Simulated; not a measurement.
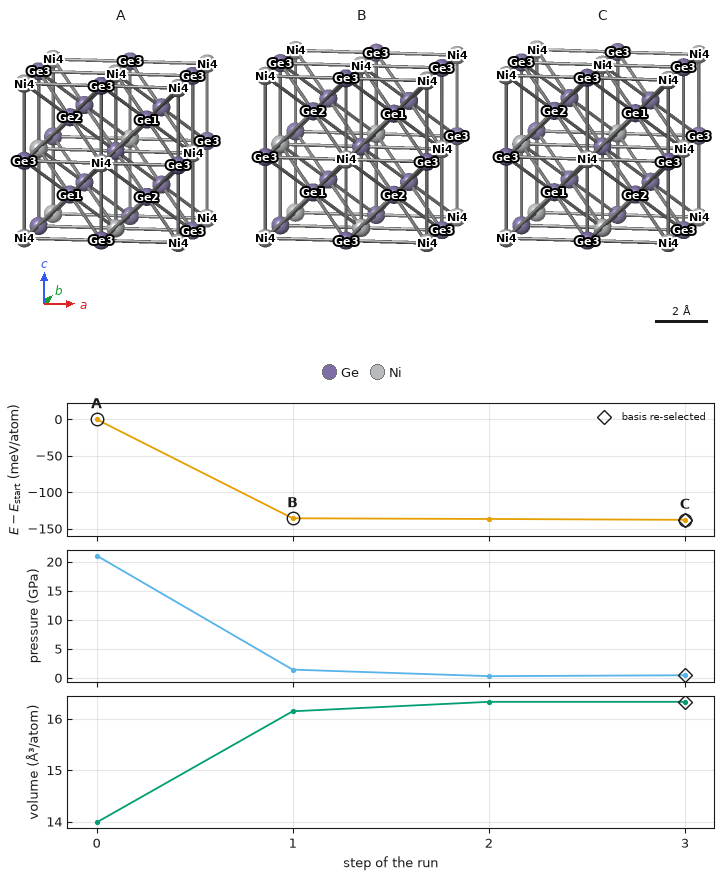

Frames of a relaxation of solid NiGe3 (built on the BiF3 (D0_3) type) (coarse preliminary run), marked on the history of the run. A ball-and-stick model of the conventional cell (4 times the calculation's cell), seen slightly off an axis. Lengths and directions refer to the drawn axes.

The calculation used DFT PBE, scalar-relativistic, plane waves, PAW. Settings: plane-wave cutoff 420 eV; k-point mesh 6 × 6 × 6; occupations gaussian; smearing width 0.1 eV; no spin polarisation; cell and atoms relaxed; force threshold 0.05 eV/Å; at most 80 steps.

What happens along the run?

The energy falls by 138 meV per atom in 2 accepted moves (3 points after the start). All forces vanish by symmetry, so only the cell relaxes. Pressure: 21.08 GPa at the start and 0.46 GPa at the end. At 1 point the geometry stayed and the basis and grid were re-selected for the new cell (energy shift of 1.2 meV per atom at most each time). No atom moves by more than 0.005 Å relative to the cell. The volume changes by +16.8 %, with a = b = c 6.071 → 6.393 Å (+5.3 %). Some distances before and after: Ge3–Ni4 3.036 → 3.197 Å, Ge1–Ge3 2.629 → 2.768 Å, Ge1–Ni4 2.629 → 2.768 Å. The space group stays Fm-3m (No. 225). Energy changes below include the shifts from bases selected anew. From step 0 to 1: volume +15.5 %, energy −136 meV per atom. From step 1 to 3: volume +1.1 %, energy −2.1 meV per atom.

```
step  E − E(0), meV/atom  pressure, GPa  volume, Å³/atom                      note
   0                0.00          21.08           13.986                          
   1             -135.71           1.43           16.149                          
   2             -136.65           0.31           16.333                          
   3             -137.83           0.46           16.333  same geometry, new basis
```

Timing: a run of the PBE cell relaxation behind this (4 atoms in its input) needed 11 s (wall time) on one thread of Intel Xeon Platinum 8259CL (Skylake/Cascade Lake), with a peak memory of 0.44 GiB. The command was `dft run input.yaml --threads 1 --pin off --max-ram 2560MiB --backend cpu --events-out ev --progress --plain --runs-dir out`. The host was shared, and the program was a development build.
